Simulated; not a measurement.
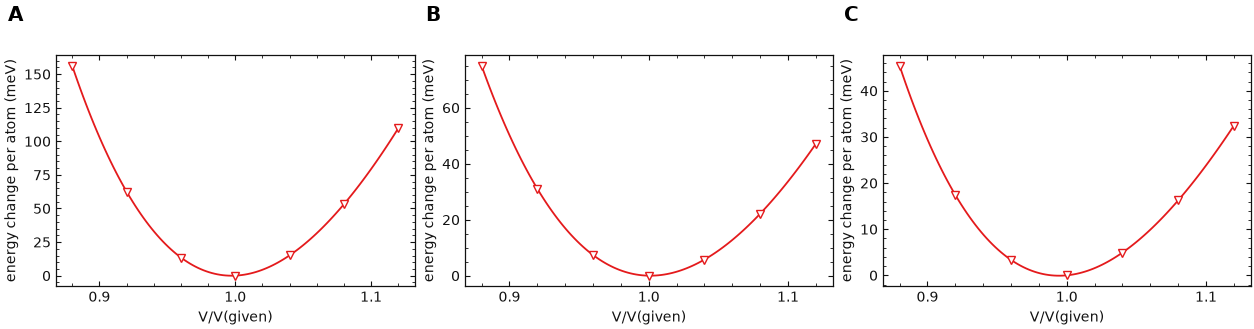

Each panel shows the energy change per atom against V/V(given) for one of these solids: Bi, Fd-3m (No. 227), 50.3 Å³/atom; In, Im-3m (No. 229), 29.2 Å³/atom; Mn, Im-3m (No. 229), 11.0 Å³/atom.

Calculation: plane-wave DFT, scalar-relativistic PAW made under PBE with cores redone for the functional, no dispersion; the given relaxed cell is scaled uniformly, energy at zero smearing counts from the unscaled cell, pressure at the given Fermi-Dirac smearing is positive in compression. Level: RPBE, no spin polarisation.

Question: Match the panels to the solids.

Answer: A is Mn (energy change per atom from 0 meV to 156 meV, V0 11 Å³/atom, B0 261 GPa); B is Bi (energy change per atom from 0.00 meV to 74.98 meV, V0 50.31 Å³/atom, B0 26 GPa); C is In (energy change per atom from 0.00 meV to 45.41 meV, V0 29.03 Å³/atom, B0 29.1 GPa).

For Mn, limits of the calculation: held non-magnetic: a magnetic state may lie lower.

Cost: 21 timed runs behind this (RPBE equation of state) took 0.75 to 2.8 s of wall time each (median 1.5 s), on 2 threads (processor not recorded). The program was a development build.
